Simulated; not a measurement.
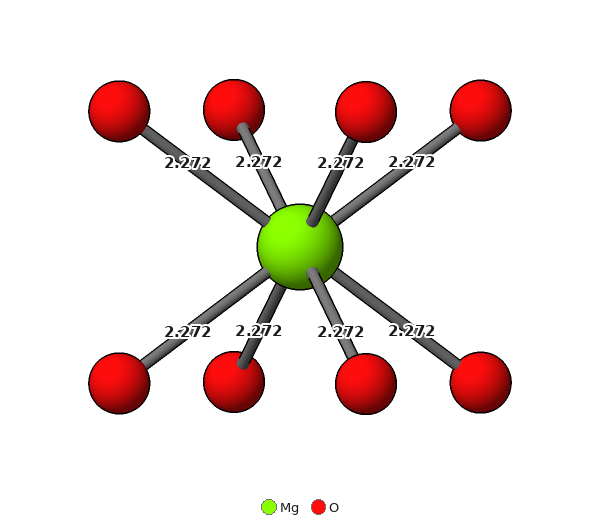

The surroundings of site Mg1 (at 0.000, 0.000, 0.000) in MgO (Pm-3m), with bond lengths in Å.

Origin of the cell: coordinates from a relaxation with DFT, r2SCAN, plane waves, PAW; the starting structure was generated, so it need not be a known form of this composition.

```
CELL_PARAMETERS angstrom
2.62335 0.00000 0.00000
0.00000 2.62335 0.00000
0.00000 0.00000 2.62335
ATOMIC_POSITIONS crystal
Mg 0.00000 0.00000 0.00000
O 0.50000 0.50000 0.50000
```

Bond valence s = exp((R0 − d)/b), R0 fitted to published crystal structures with b = 0.37 Å; R0 in Å: Mg2+–O 1.677.

> Calculate the bond-valence sum of Mg1 from the bonds drawn.

8 × 0.200 = 1.60 v.u., against a formal valence of 2: underbonded (bonds long for this ion) by 0.40.

> And over the whole structure?

```json
{"site": "Mg1", "x, y, z": "0.000, 0.000, 0.000", "formal valence": "+2", "bond-valence sum": "1.62", "difference": "-0.38"}
{"site": "O1", "x, y, z": "0.500, 0.500, 0.500", "formal valence": "−2", "bond-valence sum": "1.62", "difference": "-0.38"}
```

These sums include all anions within 5 Å. The global instability index (root mean square of the differences over all atoms) is 0.38 v.u.: above 0.2, which by the usual rule of thumb marks a strained structure, or a parameter that doesn't suit the bond.

Timing: the r2SCAN relaxation behind this (2 atoms in its input) took 2.4 s of wall time on 2 threads of Intel Xeon 6975P-C (Granite Rapids), with a peak memory of 0.35 GiB. The command was `dft run input.yaml --threads 2 --pin off --max-ram 2211MiB --backend cpu --events-out ev --progress --plain --runs-dir out`. The host was shared, and the program was a development build.
